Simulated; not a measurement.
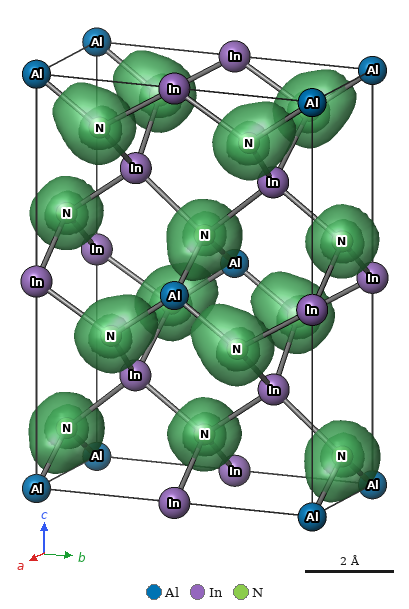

The picture shows: AlIn3N4. Isosurface of the electron localisation function at 0.75 (green), seen slightly off an axis. Only the valence region is drawn (cores and ρ < 0.01 e/Å³ removed). Sticks mark near contacts.

Space group Amm2; started from the ordered alloy on zincblende lattice prototype, which need not be the ambient phase; computed pressure about 4 GPa in this cell.

Theory: DFT, PBE, plane waves, PAW.

In a PAW calculation such maps are meaningful between the atoms, not at the nuclei.

Describe the localisation domains.

Answer. The surface consists of six regions on N in which the atom's valence shell and bonds are merged and two regions wrapped around N (the valence shell of each), counted in one cell of 16 atoms. Regions shared between cells count once.

Values along some short contacts:
Al–N (1.92 Å): the ELF peaks at about 0.90 between the atoms: a shared but strongly polarised pair. In–N (2.10 Å): the ELF peaks at about 0.85 in the valence shell of N, 0.7 Å from its nucleus, and is about 0.25 at the midpoint; no localised pair shows between them.

The PBE band structure behind this (8 atoms in its input) needed 15 s of wall time on 4 threads of Arm Neoverse V1, with a peak memory of 0.63 GiB. Command: `dft run input.yaml --threads 4 --pin off --max-ram 6451MiB --backend cpu --events-out ev --progress --plain --runs-dir out`. The host was shared with other jobs. The program was a development build.
